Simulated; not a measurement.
Run report: Be$_{2}$H$_{3}$O, geometry relaxation (part 3 of 3)

Continued. System: Be$_{2}$H$_{3}$O (Cmc2₁, 12 atoms in the cell). Method: DFT with r2SCAN, PAW plane waves, no spin polarisation; cutoff 500 eV, 5×5×3 k-mesh, Fermi–Dirac smearing. The structure is a generated one, with these elements put on the sites of a known structure type; it need not be a known phase.

### Trajectory as extended XYZ, continued
```
12
Lattice="3.0610 2.2749 0.0000 3.0610 -2.2749 0.0000 0.0000 0.0000 -6.6030" Properties=species:S:1:pos:R:3:forces:R:3 step=9 energy=-1603.48501 pressure_GPa=-1.46
O     3.0610   -0.5613   -1.0085    0.0000   0.1073   0.8831
O     3.0610    0.5613   -4.3100    0.0000  -0.1073   0.8831
Be    3.0610   -2.7035   -5.0315    0.0000   0.9384  -0.5469
Be    3.0610    2.7035   -1.7300    0.0000  -0.9384  -0.5469
Be    3.0610   -1.0383    0.4421    0.0000   0.5365  -0.2593
Be    3.0610    1.0383   -2.8594    0.0000  -0.5365  -0.2593
H     3.0610    1.5463   -6.5944    0.0000   0.6380  -0.3701
H     3.0610   -1.5463   -3.2929    0.0000  -0.6380  -0.3701
H     1.1169    0.6518   -5.4297   -0.1310  -0.4000   0.1467
H     5.0051   -0.6518   -2.1282    0.1310   0.4000   0.1467
H     5.0051    0.6518   -5.4297    0.1310  -0.4000   0.1467
H     1.1169   -0.6518   -2.1282   -0.1310   0.4000   0.1467
12
Lattice="3.5128 2.2028 0.0000 3.5128 -2.2028 0.0000 0.0000 0.0000 -5.2503" Properties=species:S:1:pos:R:3:forces:R:3 step=13 energy=-1606.63878 pressure_GPa=11.88
O     3.5128   -0.2933   -0.9574    0.0000  -2.9502   1.6008
O     3.5128    0.2933   -3.5826    0.0000   2.9502   1.6008
Be    3.5128   -2.5884   -4.0366    0.0000  -1.6735  -0.2542
Be    3.5128    2.5884   -1.4114    0.0000   1.6735  -0.2542
Be    3.5128   -0.6066    0.5635    0.0000  -1.2581  -1.3375
Be    3.5128    0.6066   -2.0617    0.0000   1.2581  -1.3375
H     3.5128    2.0148   -5.4298    0.0000  -0.6053   0.0387
H     3.5128   -2.0148   -2.8046    0.0000   0.6053   0.0387
H     1.1291    0.4348   -4.2346   -0.0167  -0.0036  -0.0239
H     5.8965   -0.4348   -1.6094    0.0167   0.0036  -0.0239
H     5.8965    0.4348   -4.2346    0.0167  -0.0036  -0.0239
H     1.1291   -0.4348   -1.6094   -0.0167   0.0036  -0.0239
12
Lattice="3.6877 2.3468 0.0000 3.6877 -2.3468 0.0000 0.0000 0.0000 -5.1829" Properties=species:S:1:pos:R:3:forces:R:3 step=16 energy=-1607.65354 pressure_GPa=0.69
O     3.6877   -0.4826   -0.8106    0.0000   0.4142  -0.1351
O     3.6877    0.4826   -3.4021    0.0000  -0.4142  -0.1351
Be    3.6877   -2.8224   -4.0258    0.0000   0.4190   0.3389
Be    3.6877    2.8224   -1.4343    0.0000  -0.4190   0.3389
Be    3.6877   -0.6537    0.7436    0.0000  -0.3220  -0.0917
Be    3.6877    0.6537   -1.8478    0.0000   0.3220  -0.0917
H     3.6877    1.8138   -5.5353    0.0000   0.0459  -0.1111
H     3.6877   -1.8138   -2.9439    0.0000  -0.0459  -0.1111
H     1.1228    0.4433   -4.2329   -0.0706  -0.0529  -0.0005
H     6.2525   -0.4433   -1.6415    0.0706   0.0529  -0.0005
H     6.2525    0.4433   -4.2329    0.0706  -0.0529  -0.0005
H     1.1228   -0.4433   -1.6415   -0.0706   0.0529  -0.0005
12
Lattice="3.7514 2.3429 0.0000 3.7514 -2.3429 0.0000 0.0000 0.0000 -5.2029" Properties=species:S:1:pos:R:3:forces:R:3 step=20 energy=-1607.70043 pressure_GPa=0.03
O     3.7514   -0.4543   -0.8417    0.0000  -0.0142  -0.0123
O     3.7514    0.4543   -3.4432    0.0000   0.0142  -0.0123
Be    3.7514   -2.8046   -4.0033    0.0000   0.0012   0.0150
Be    3.7514    2.8046   -1.4018    0.0000  -0.0012   0.0150
Be    3.7514   -0.6753    0.7099    0.0000  -0.0169   0.0102
Be    3.7514    0.6753   -1.8915    0.0000   0.0169   0.0102
H     3.7514    1.8178   -5.5326    0.0000  -0.0144  -0.0319
H     3.7514   -1.8178   -2.9311    0.0000   0.0144  -0.0319
H     1.1166    0.4366   -4.2481   -0.0012   0.0044   0.0096
H     6.3863   -0.4366   -1.6466    0.0012  -0.0044   0.0096
H     6.3863    0.4366   -4.2481    0.0012   0.0044   0.0096
H     1.1166   -0.4366   -1.6466   -0.0012  -0.0044   0.0096
12
Lattice="3.8489 2.3435 0.0000 3.8489 -2.3435 0.0000 0.0000 0.0000 -5.2017" Properties=species:S:1:pos:R:3:forces:R:3 step=24 energy=-1607.72279 pressure_GPa=0.11
O     3.8489   -0.4613   -0.8494    0.0000   0.0283  -0.0068
O     3.8489    0.4613   -3.4502    0.0000  -0.0283  -0.0068
Be    3.8489   -2.7953   -4.0002    0.0000  -0.0428  -0.0033
Be    3.8489    2.7953   -1.3994    0.0000   0.0428  -0.0033
Be    3.8489   -0.6725    0.7047    0.0000   0.0129   0.0032
Be    3.8489    0.6725   -1.8962    0.0000  -0.0129   0.0032
H     3.8489    1.8058   -5.5340    0.0000   0.0001   0.0018
H     3.8489   -1.8058   -2.9331    0.0000  -0.0001   0.0018
H     1.1161    0.4461   -4.2404    0.0240   0.0103   0.0026
H     6.5816   -0.4461   -1.6396   -0.0240  -0.0103   0.0026
H     6.5816    0.4461   -4.2404   -0.0240   0.0103   0.0026
H     1.1161   -0.4461   -1.6396    0.0240  -0.0103   0.0026
12
Lattice="3.8832 2.3448 0.0000 3.8832 -2.3448 0.0000 0.0000 0.0000 -5.1984" Properties=species:S:1:pos:R:3:forces:R:3 step=28 energy=-1607.72424 pressure_GPa=-0.00
O     3.8832   -0.4589   -0.8486    0.0000  -0.0007  -0.0046
O     3.8832    0.4589   -3.4478    0.0000   0.0007  -0.0046
Be    3.8832   -2.8013   -4.0002    0.0000   0.0003   0.0039
Be    3.8832    2.8013   -1.4010    0.0000  -0.0003   0.0039
Be    3.8832   -0.6744    0.7046    0.0000   0.0006   0.0001
Be    3.8832    0.6744   -1.8946    0.0000  -0.0006   0.0001
H     3.8832    1.8103   -5.5329    0.0000   0.0009   0.0015
H     3.8832   -1.8103   -2.9337    0.0000  -0.0009   0.0015
H     1.1182    0.4457   -4.2355   -0.0008   0.0005  -0.0005
H     6.6481   -0.4457   -1.6363    0.0008  -0.0005  -0.0005
H     6.6481    0.4457   -4.2355    0.0008   0.0005  -0.0005
H     1.1182   -0.4457   -1.6363   -0.0008  -0.0005  -0.0005
```

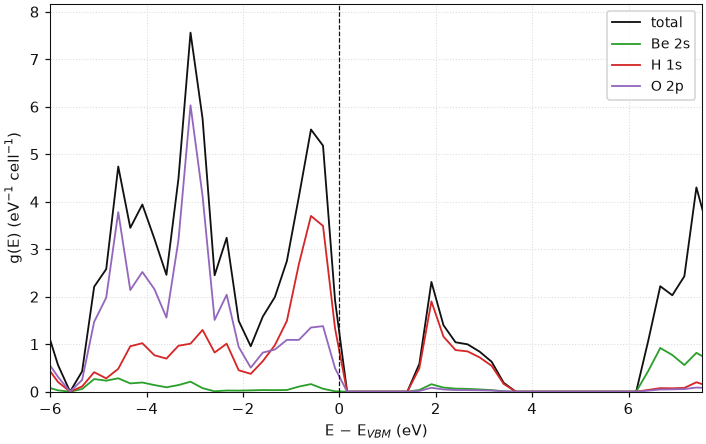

Density of states (projected on Löwdin-orthogonalised atomic shells), with energies from the valence-band top. There is a gap of 1.53 eV on the k-point mesh.

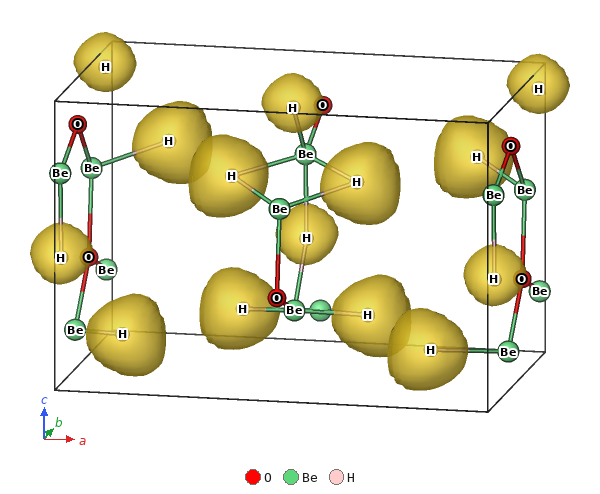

Isosurface of the ELF at 0.9 (yellow), seen slightly off an axis. Only the valence region is drawn (cores and ρ < 0.01 e/Å³ removed). Sticks mark near contacts. The outline is the cell set on symmetry axes. Profiles from the grid: Be–H (1.46 Å): the ELF climbs to about 1 towards the hydrogen, as it does in any bond to H. Be–O (1.53 Å): the ELF is about 0.85 at the midpoint. The plotted fields are those of the smooth pseudo-waves, so they aren't physical inside the PAW spheres.

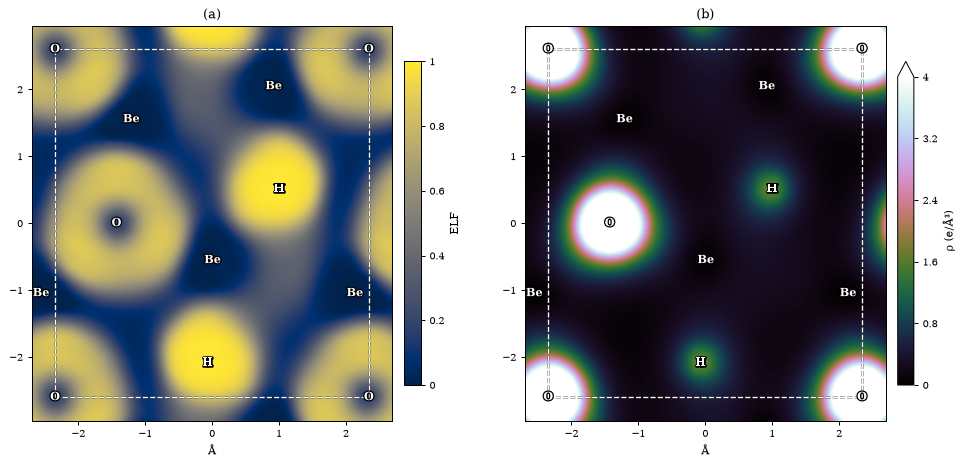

(a) ELF; (b) valence pseudo-density on the (100) plane of the conventional cell. Atoms in the plane: O, Be and H. Be–H (1.46 Å): ρ is about 0.38 e/Å³ halfway; the ELF climbs to about 1 towards the hydrogen. Be–O (1.53 Å): ρ is about 1.2 e/Å³ halfway; the ELF is about 0.85 at the midpoint. Be–H (1.53 Å): the density is about 0.33 e/Å³ at the midpoint; the ELF climbs to about 1 towards the hydrogen. Away from the nuclei the density in this plane falls to 0.08 e/Å³ at its lowest.

The run was set up as follows.

### Input
```yaml
crystal:
  lattice:
    - [3.090558, 2.638488, 0.0]
    - [3.090558, -2.638488, 0.0]
    - [0.0, 0.0, -7.879499]
  atoms:
    - { symbol: O, position: [0.438, 0.562, 0.0974] }
    - { symbol: O, position: [0.562, 0.438, 0.5974] }
    - { symbol: Be, position: [0.0776, 0.9224, 0.8757] }
    - { symbol: Be, position: [0.9224, 0.0776, 0.3757] }
    - { symbol: Be, position: [0.2762, 0.7238, 0.0] }
    - { symbol: Be, position: [0.7238, 0.2762, 0.5] }
    - { symbol: H, position: [0.896, 0.104, 0.92] }
    - { symbol: H, position: [0.104, 0.896, 0.42] }
    - { symbol: H, position: [0.236, 0.062, 0.799] }
    - { symbol: H, position: [0.764, 0.938, 0.299] }
    - { symbol: H, position: [0.938, 0.764, 0.799] }
    - { symbol: H, position: [0.062, 0.236, 0.299] }
  symmetry: { tolerance: 0.0003 }
kpoints:
  mp_grid: { grid: [5, 5, 3], shift: [0, 0, 0] }
magnetization:
  spin_polarized: false
scf:
  occupations: { method: fermi_dirac }
  lower_state_search: "off"
hamiltonian:
  pseudopotentials: { kind: paw }
  xc: r2scan
basis:
  ecutwfc: 500
  fft_grid_basis: typed
relax:
  max_steps: 80
  cell: { p_target: 0.0 }
  f_tol: 0.03
output:
  forces: true
  stress: true
  eigenvalues: true
  bader: false
  populations: true
  elf: true
  write_potential: true
  volumetric_format: npy
  dos:
    e_range: [-12, 8]
    de: 0.05
    projected: { site_lists: { Be: [Be], H: [H], O: [O] } }
  write_density: true
checkpoint:
  read: saved_state
```

Launch command:
```bash
dft run input.yaml --threads 2 --pin off --max-ram 2560MiB --backend cpu --events-out ev --progress --plain --runs-dir out
```

### Key numbers

```json
{"quantity": "outcome", "value": "converged"}
{"quantity": "space group (tolerance 0.01 Å)", "value": "Cmc2₁ (36)"}
{"quantity": "electrons treated", "value": "26"}
{"quantity": "free energy", "value": "−1607.7242 eV"}
{"quantity": "Fermi energy", "value": "1.266 eV"}
{"quantity": "pressure", "value": "0.00 GPa"}
{"quantity": "final volume", "value": "94.67 Å³"}
{"quantity": "electronic character", "value": "gap of 1.53 eV"}
{"quantity": "largest force (length of the vector) at the end", "value": "0.005 eV/Å"}
{"quantity": "final cell", "value": "a = 4.536 Å, b = 4.536 Å, c = 5.198 Å, α = 90.00°, β = 90.00°, γ = 62.25°"}
{"quantity": "hardware", "value": "2 threads of Intel Xeon (Granite Rapids), 64 GiB of memory available, shared host"}
{"quantity": "wall time", "value": "2.3 min (CPU time 4.5 min)"}
{"quantity": "peak memory", "value": "0.62 GiB"}
```
